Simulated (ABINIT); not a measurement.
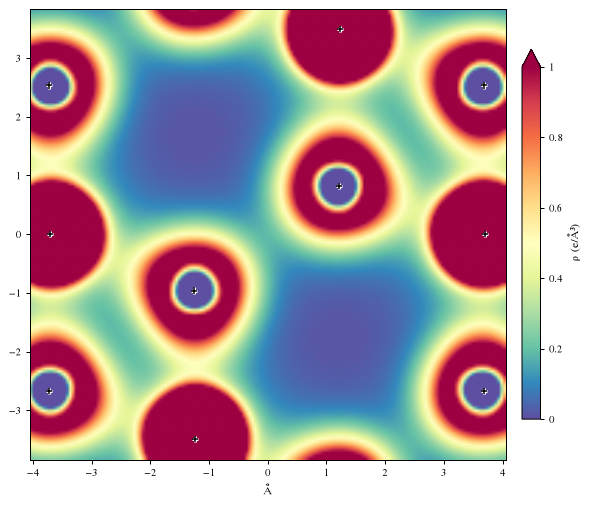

The valence charge density (pseudo) on a plane through atoms (crosses mark nuclei in the plane).

These are results of ABINIT 10.8.3, Kohn-Sham DFT of a periodic cell, PBE, JTH PAW PBE v2.0, not measurements.

Candidates:
A. GaAs, a = 3.81 Å, b = 3.81 Å, c = 2.74 Å, α = 90.00°, β = 90.00°, γ = 90.00°. Space group P4/mmm; a generated structure, not necessarily the stable one.
B. CuO, a = 2.84 Å, b = 2.84 Å, c = 2.77 Å, α = 90.00°, β = 90.00°, γ = 120.00°. Space group P-6m2; a generated structure, not necessarily the stable one; built by placing these elements on a known structure type.
C. TaS2, a = 7.41 Å, b = 4.28 Å, c = 4.28 Å, α = 90.00°, β = 125.26°, γ = 90.00°. Space group P1; a generated structure, not necessarily the stable one; not relaxed (largest force 0.4 eV/Å).

Question: Which candidate gave the map?

Answer: Candidate C: TaS2 on the (010) plane of the standardised cell, which holds Ta and S. Ta–S (2.53 Å): ρ at the midpoint is about 0.5 e/Å³. Ta–S (2.63 Å): ρ is about 0.42 e/Å³ halfway.

Cost: 3 timed runs behind this (PBE single point; inputs of 2 to 3 atoms) needed 13 s to 5.9 min of wall time each, on 1 to 4 threads or MPI ranks of Arm Neoverse V1 or Arm Neoverse V2. Launch command of the longest: `abinit run.abi > log 2>&1`. The hosts were shared with other jobs, which can slow a run.
